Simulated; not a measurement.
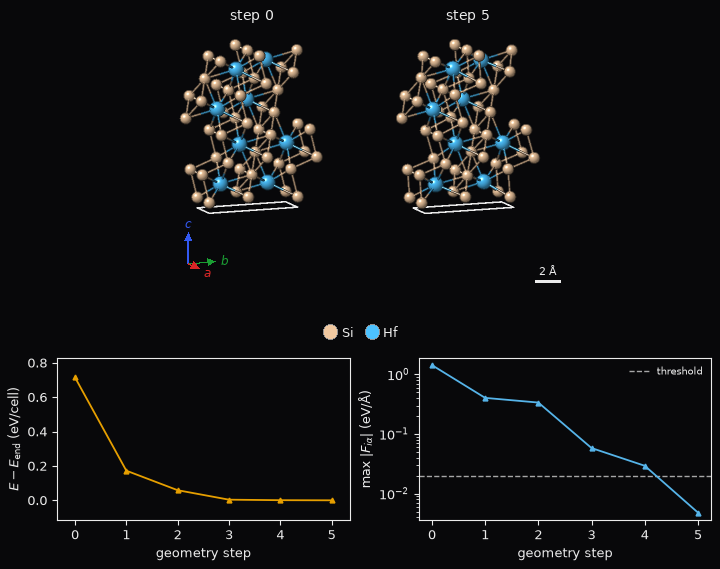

First and last geometry of a relaxation of a slab of composition HfSi₂ (cut from the Cmcm phase), with the history of the run. The picture is a ball-and-stick view of the cell of the calculation, outlined in the plane, without the vacuum (origin shifted), seen slightly off an axis.

The slab is the (0 2 1) face of HfSi2.

These are results of DFT PBE, scalar-relativistic, plane waves, PAW, not measurements.

Input file:
```yaml
crystal:
  lattice:
    - [3.6826381087, 0.0, 0.0]
    - [-1.8413190543, 8.1625312873, 0.0]
    - [0.0, 0.0, 27.1574859673]
  atoms:
    - { symbol: Si, position: [0.1186948848, 0.2373897696, 0.2761669474] }
    - { symbol: Si, position: [0.325118482, 0.6502369639, 0.2893033406] }
    - { symbol: Hf, position: [0.491080394, 0.9821607879, 0.3146371748] }
    - { symbol: Hf, position: [0.709871412, 0.4197428241, 0.3240453276] }
    - { symbol: Si, position: [0.875833324, 0.7516666481, 0.3493791617] }
    - { symbol: Si, position: [0.0822569212, 0.1645138424, 0.3625155549] }
    - { symbol: Si, position: [0.2191707878, 0.4383415756, 0.3966061133] }
    - { symbol: Si, position: [0.425594385, 0.8511887699, 0.4097425065] }
    - { symbol: Hf, position: [0.591556297, 0.183112594, 0.4350763407] }
    - { symbol: Hf, position: [0.810347315, 0.6206946301, 0.4444844935] }
    - { symbol: Si, position: [0.976309227, 0.9526184541, 0.4698183276] }
    - { symbol: Si, position: [0.1827328242, 0.3654656484, 0.4829547208] }
    - { symbol: Si, position: [0.3196466908, 0.6392933816, 0.5170452792] }
    - { symbol: Si, position: [0.526070288, 0.052140576, 0.5301816724] }
    - { symbol: Hf, position: [0.6920322, 0.3840644, 0.5555155065] }
    - { symbol: Hf, position: [0.910823218, 0.8216464361, 0.5649236593] }
    - { symbol: Si, position: [0.07678513, 0.1535702601, 0.5902574935] }
    - { symbol: Si, position: [0.2832087272, 0.5664174544, 0.6033938867] }
    - { symbol: Si, position: [0.4201225938, 0.8402451876, 0.6374844451] }
    - { symbol: Si, position: [0.626546191, 0.253092382, 0.6506208383] }
    - { symbol: Hf, position: [0.792508103, 0.585016206, 0.6759546724] }
    - { symbol: Hf, position: [0.011299121, 0.0225982421, 0.6853628252] }
    - { symbol: Si, position: [0.177261033, 0.3545220661, 0.7106966594] }
    - { symbol: Si, position: [0.3836846302, 0.7673692604, 0.7238330526] }
basis:
  ecutwfc: 420
kpoints:
  mp_grid: { grid: [10, 5, 1] }
hamiltonian:
  xc: pbe
scf:
  occupations: { method: gaussian, width: 0.1 }
output:
  forces: true
  eigenvalues: true
  write_density: true
  write_potential: true
  elf: true
  volumetric_format: npy
relax:
  adjacent_minimum: "off"
  f_tol: 0.02
  max_steps: 60
efield:
  axis: 3
  dipole_correction: true
  ramp_width: 0.04
```

Command:
```bash
dft run input.yaml --threads 8 --pin off --max-ram 15360MiB --backend cpu --events-out ev --progress --plain --runs-dir out
```

What do the curves and the structures tell?

It converged. Over 5 geometry steps the energy falls by 0.715 eV per cell of the calculation. The largest force component goes from 1.4 to 0.0048 eV/Å. The largest moves relative to the layer's centre, 0.31 Å, are those of Si1 and Si24. Si24 goes within the plane. By element the largest moves are Si 0.31 Å, Hf 0.09 Å. The cell stays as it was. Some distances before and after: Hf22–Si24 2.970 → 2.778 Å, Hf21–Si24 2.701 → 2.819 Å, Hf4–Si6 2.970 → 2.857 Å, Si20–Si23 2.596 → 2.493 Å. Among the angles between lasting bonds that change: Hf3–Si1–Hf3 76.6° → 83.0°, Si5–Si2–Si5 90.4° → 95.2°, Hf4–Si1–Hf4 85.9° → 81.5°. The run took 11 min on 8 threads of Arm Neoverse V1 (shared host), peak memory 5.9 GiB.

| step | E − E(0), meV/atom | largest force component, eV/Å |
| --- | --- | --- |
| 0 | 0.00 | 1.4309 |
| 1 | -22.61 | 0.4035 |
| 2 | -27.34 | 0.3369 |
| 3 | -29.64 | 0.0581 |
| 4 | -29.76 | 0.0293 |
| 5 | -29.79 | 0.0048 |
